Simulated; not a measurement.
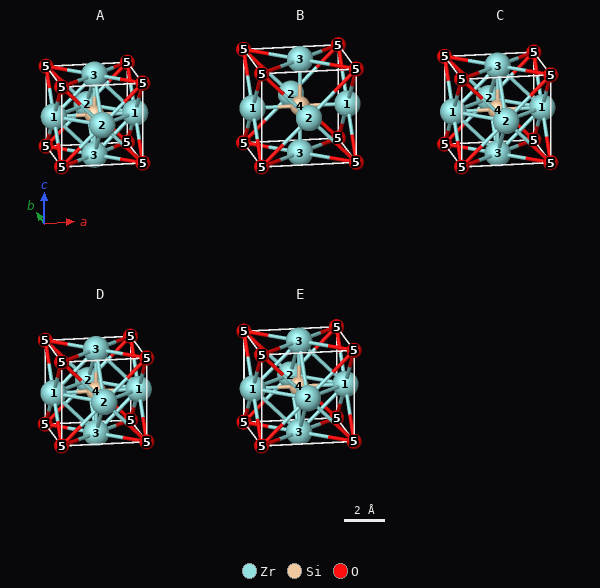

5 geometries from one relaxation of solid Zr3SiO (a generated structure, set up in Pm-3m) (coarse preliminary run), in shuffled order. A ball-and-stick model of the cell of the calculation, seen slightly off an axis.

Method: DFT PBE, scalar-relativistic, plane waves, PAW. Settings: plane-wave cutoff 420 eV; k-point mesh 4 × 4 × 4; occupations gaussian; smearing width 0.1 eV; no spin polarisation; cell and atoms relaxed; force threshold 0.04 eV/Å; at most 70 steps.

Question: Order the frames from highest to lowest energy.

Answer: A, D, C, E, B. They are steps 0, 1, 2, 3, 9, at +7.369 eV per cell of the calculation, +3.301 eV per cell of the calculation, +1.116 eV per cell of the calculation, +0.398 eV per cell of the calculation relative to the last. No atom moves by more than 0.005 Å relative to the cell. The drawn cell changes as follows: a = b = c 4.218 → 4.924 Å (+16.7 %); the volume changes by +59.1 %. Near-neighbour distances that change, for instance: Zr1–Zr2 2.983 → 3.482 Å, Zr1–O5 2.983 → 3.482 Å, Zr1–Si4 2.109 → 2.462 Å. The space group stays Pm-3m (No. 221). Over 7 accepted moves (9 points after the start) the energy falls by 7.369 eV per cell of the calculation. All forces vanish by symmetry, so only the cell relaxes. Pressure: 76.04 GPa at the start and −0.01 GPa at the end. At 2 points the geometry stayed and the basis and grid were re-selected for the new cell (energy shift of 0.323 eV per cell of the calculation at most each time). Cost: 20 s on 1 thread of Arm Neoverse V1, on a shared host, peak memory 0.38 GiB.

Limits of the set-up: the k-point mesh may be coarse for a cell with partly filled bands.
